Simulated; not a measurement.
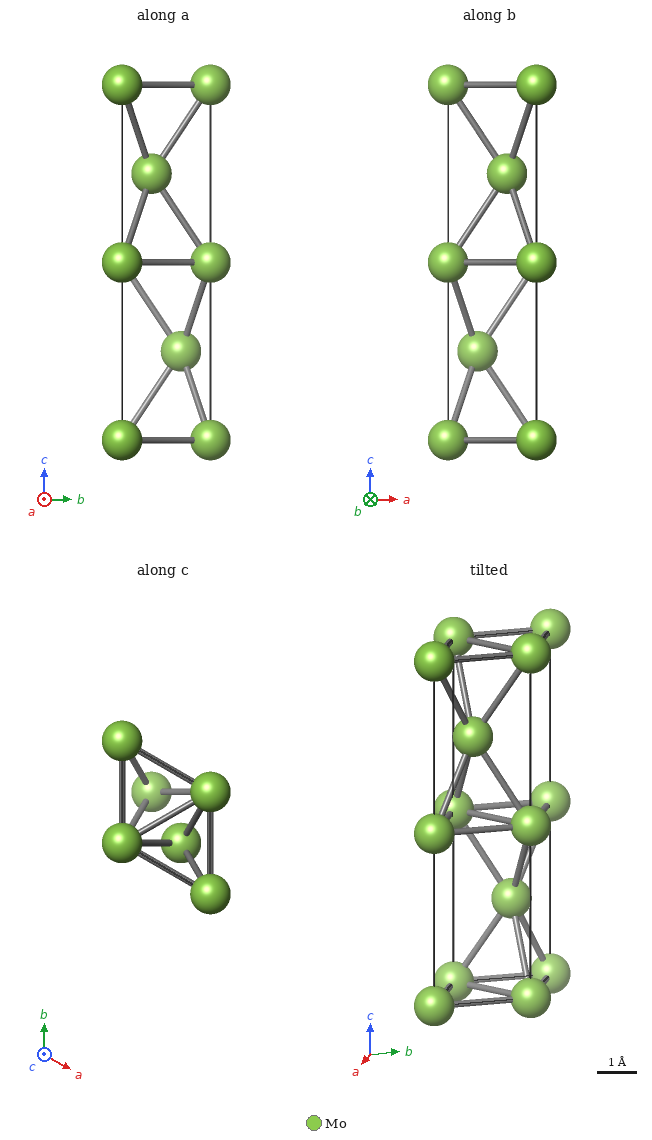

Structure drawing (ball-and-stick), viewed along the a axis, along the b axis, along the c axis and slightly off an axis. Lines trace the edges of the conventional unit cell.

Lattice parameters: a = 2.6582 Å, b = 2.6582 Å, c = 9.2490 Å, α = 90.000°, β = 90.000°, γ = 120.000°.

Express the structure as a CIF in P1 with every atom of the cell.

```cif
data_structure
_symmetry_space_group_name_H-M 'P 1'
_symmetry_Int_Tables_number 1
_cell_length_a 2.6582
_cell_length_b 2.6582
_cell_length_c 9.2490
_cell_angle_alpha 90.000
_cell_angle_beta 90.000
_cell_angle_gamma 120.000
_cell_volume 56.60
loop_
_atom_site_label
_atom_site_type_symbol
_atom_site_fract_x
_atom_site_fract_y
_atom_site_fract_z
_atom_site_occupancy
Mo1 Mo 0.0000 0.0000 0.0000 1
Mo2 Mo 0.0000 0.0000 0.5000 1
Mo3 Mo 0.3333 0.6667 0.2500 1
Mo4 Mo 0.6667 0.3333 0.7500 1
```

It derives from a structure type filled with this element by a generator (whether the element takes this form wasn't checked). Earlier steps of the study may have refined or changed the cell and positions. An electronic-structure calculation with the program was run on it.

At this level of theory the cell isn't at rest (compressed, at 39 GPa), so its distances can differ from those at equilibrium, the more so the softer the solid.

The PBE equation of state behind this (4 atoms in its input) took 8.7 s of wall time on one thread of Intel Xeon Platinum 8259CL (Skylake/Cascade Lake). The command was `dft run input.yaml --threads 1 --pin off --max-ram 3584MiB --backend cpu --events-out ev --progress --plain --runs-dir out`. The host was shared, and the program was a development build.
